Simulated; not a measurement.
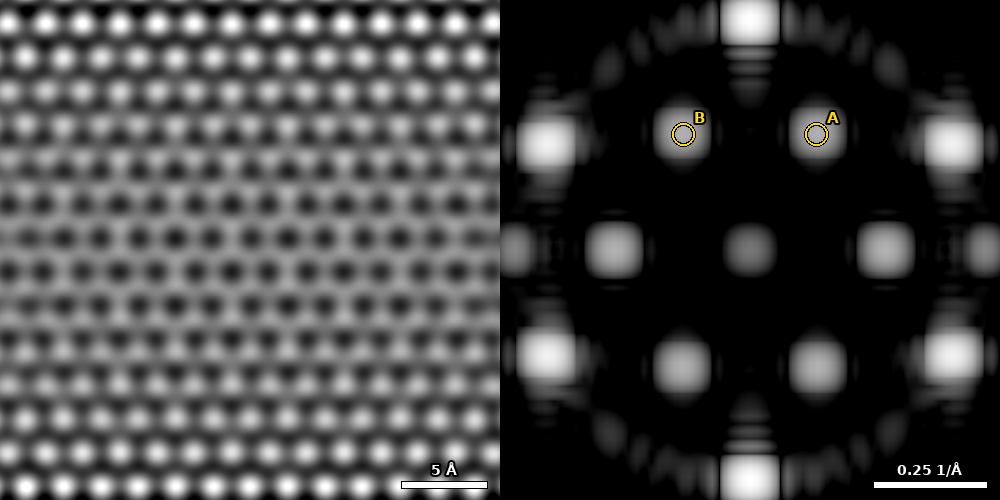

Phase-contrast TEM-like image of YS (P-3m1, No. 164) along [001]. Simulated in the weak-phase-object approximation with neutral-atom potentials: 200 kV, Cs = 0.50 mm, defocus −425 Å (negative is underfocus), defocus spread 30 Å, aperture 0.51 1/Å. Structure used: the geometry relaxed with the program, DFT PBE, scalar-relativistic, plane waves, PAW; the starting structure was generated, so it need not be a known form of this composition.

The right panel is the modulus of the image's Fourier transform on a logarithmic scale.

a = 3.875 Å, b = 3.875 Å, c = 22.846 Å, α = 90.00°, β = 90.00°, γ = 120.00°

Index the marked spots and give their plane spacings (the zone axis points at the viewer; indices equivalent by symmetry, or all signs reversed, are as good).

A: (010), d = 3.36 Å; B: (-1 1 0), d = 3.36 Å. A and B enclose 60°, and every spot obeys the zone law hu + kv + lw = 0 for [001].

Cost: the PBE cell relaxation behind this (14 atoms in its input) took 5.8 min (wall time) on one thread of Arm Neoverse V1. The host was shared, so the time is rough. The program was a development build.
